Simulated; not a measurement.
**MgZn7O8: density, localisation and related maps**

Input file:

```
crystal:
  lattice:
    - [0.000571, -0.000576, -5.205039]
    - [3.24112, 5.598083, 0.000263]
    - [3.240923, -5.597969, -0.000968]
  atoms:
    - { symbol: O, position: [0.6208102877, 0.1668109726, 0.3333252481] }
    - { symbol: O, position: [0.6207836817, 0.1668421311, 0.8331621752] }
    - { symbol: O, position: [0.6207652172, 0.6670551244, 0.3334394902] }
    - { symbol: O, position: [0.6214103148, 0.666885664, 0.8333363726] }
    - { symbol: O, position: [0.1195830416, 0.3355106233, 0.666911405] }
    - { symbol: O, position: [0.120387431, 0.3340567433, 0.1662079693] }
    - { symbol: O, position: [0.1195639749, 0.8332196656, 0.6670449338] }
    - { symbol: O, position: [0.1195448286, 0.8332525198, 0.164664845] }
    - { symbol: Mg, position: [0.00026296, 0.6670688713, 0.8331360336] }
    - { symbol: Zn, position: [0.0017980582, 0.1664024382, 0.3337791594] }
    - { symbol: Zn, position: [0.0017101545, 0.1664148904, 0.8316984747] }
    - { symbol: Zn, position: [0.0017204677, 0.6685768086, 0.3338719112] }
    - { symbol: Zn, position: [0.4994642294, 0.3335929543, 0.6663319024] }
    - { symbol: Zn, position: [0.5009059324, 0.3338036439, 0.1664429466] }
    - { symbol: Zn, position: [0.4993937413, 0.833853683, 0.6664451352] }
    - { symbol: Zn, position: [0.4994491462, 0.8338875738, 0.1667025808] }
basis:
  ecutwfc: 500
kpoints:
  mp_grid: { grid: [4, 4, 4] }
hamiltonian:
  xc: r2scan
scf:
  occupations: { method: gaussian, width: 0.02 }
  n_extra_bands: 8
output:
  forces: true
  stress: true
  eigenvalues: true
  populations: true
  dos:
    method: { smearing: { sigma: 0.1, scheme: gaussian } }
    projected: true
    de: 0.02
  write_density: true
  write_potential: true
  elf: true
  volumetric_format: npy
```

Launched as:

```sh
dft run input.yaml --threads 4 --pin off --max-ram 9216MiB --backend cpu --events-out ev --progress --plain --runs-dir out
```

Below, planes, directions and counts refer to the conventional cell (a = 11.20 Å, b = 6.48 Å, c = 5.21 Å, α = 89.99°, β = 90.01°, γ = 90.00°).

Space group Cm (the run itself found P1); a generated structure, not necessarily the stable one.

Theory: DFT r2SCAN, scalar-relativistic, plane waves, PAW.

In a PAW calculation such maps are meaningful between the atoms, not at the nuclei.

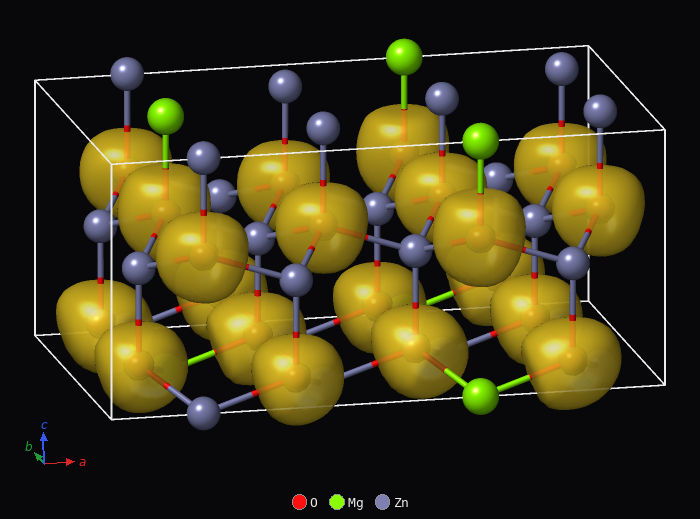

Figure 1. Isosurface of the ELF at 0.6 (yellow), seen slightly off an axis. Core shells and regions of very low density are left out. Sticks mark near contacts.

> What do the ELF domains correspond to?

At this value the surface marks out 16 regions wrapped around O (the valence shell of each), counted in one cell of 32 atoms. Any copies at cell faces, edges or corners count once. Profiles from the grid: Mg–O (1.96 Å): the ELF peaks at about 0.85 in the valence shell of O, 0.7 Å from its nucleus, and is about 0.35 at the midpoint (a closed-shell, largely ionic contact). Zn–O (1.97 Å): the ELF peaks at about 0.85 in the valence shell of O, 0.6 Å from its nucleus, and is about 0.25 at the midpoint (no localised pair shows between them).

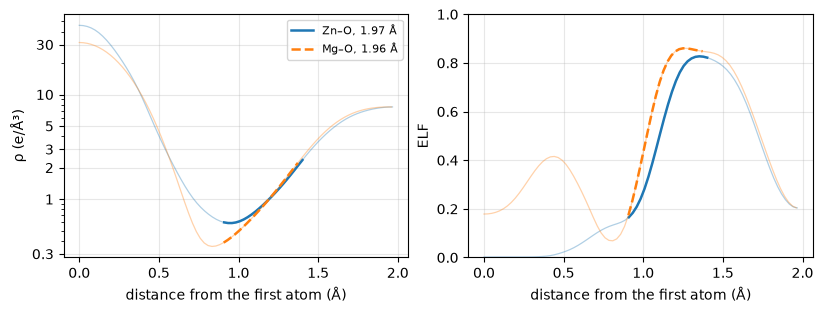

Figure 2. Valence charge density (pseudo) and electron localisation function along straight lines between neighbouring atoms. Thin, pale parts lie inside the atomic spheres.

> Compare the contacts.

Zn–O (1.97 Å): ρ at the midpoint is about 0.6 e/Å³; the ELF peaks at about 0.85 in the valence shell of O, 0.6 Å from its nucleus, and is about 0.25 at the midpoint; no shared electron pair shows on this line.
Mg–O (1.96 Å): the density is about 0.46 e/Å³ at the midpoint; the ELF peaks at about 0.85 in the valence shell of O, 0.7 Å from its nucleus, and is about 0.35 at the midpoint; an ionic contact with no shared pair.

> Does the calculation make it a metal, or give it a gap?

It is gapped, with a Kohn–Sham gap of 1.5 eV on the k-point mesh, an upper bound to the gap of this method.

Cost: the r2SCAN single point behind this (16 atoms in its input) took 18 s of wall time on 4 threads of Intel Xeon 6975P-C (Granite Rapids), with a peak memory of 1.3 GiB. The host was shared with other jobs. The program was a development build.
